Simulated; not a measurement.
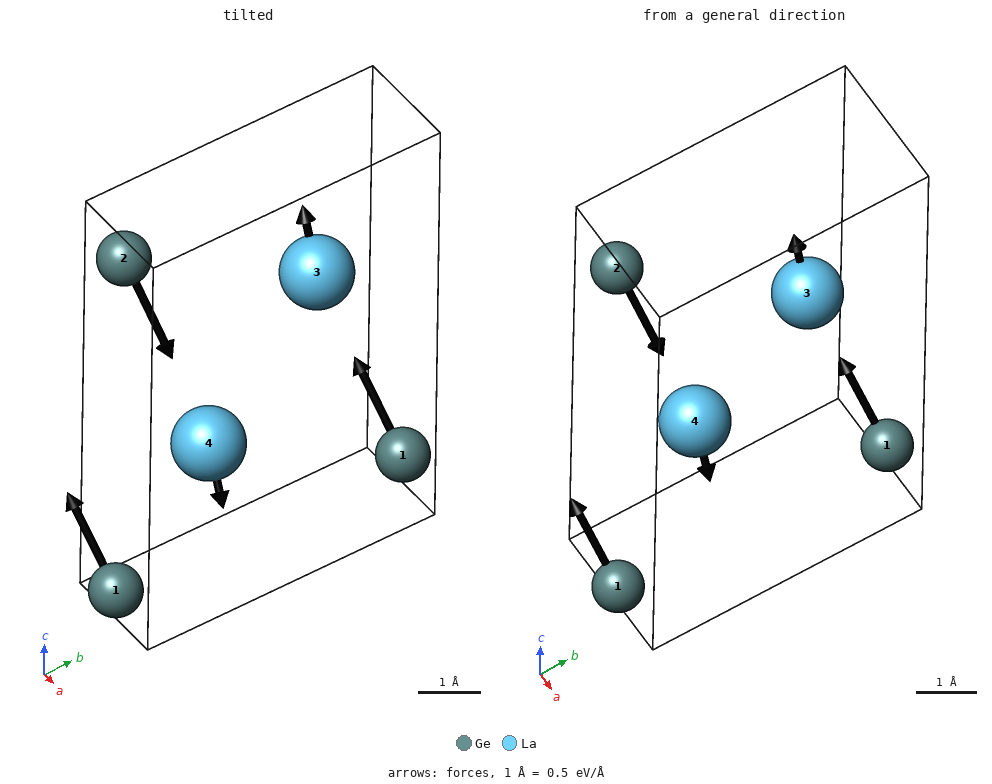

The structure above is drawn in spheres-only style and viewed slightly off an axis and from a general direction. The wireframe shows the cell (the run's own, in a reduced setting). The arrows are the computed forces on the atoms.

System: LaGe. All computed values are from DFT, PAW plane waves, PBEsol. Settings: a basis cut at 420 eV, k-points about 0.36 Å⁻¹ apart, Fermi-Dirac smearing of 0.014 eV, no spin polarisation.

Q: Are the atoms in equilibrium?

A: No. The atoms still feel forces of up to about 0.71 eV/Å, far above a usual threshold of 0.01 to 0.03 eV/Å.

Q: State the average force for each kind of atom.

A: Mean magnitudes: about La 0.27 eV/Å, Ge 0.69 eV/Å.

Note that this is a generated cell, made by putting these elements into a known structure type (the compound may or may not exist in this form), with the atoms shaken, and that it hasn't been relaxed. It was run through an electronic-structure code as a DFT input.

Cost: the run behind this (4 atoms in its input) took 29 s (wall time) on one thread (processor not recorded). The program was a development build.
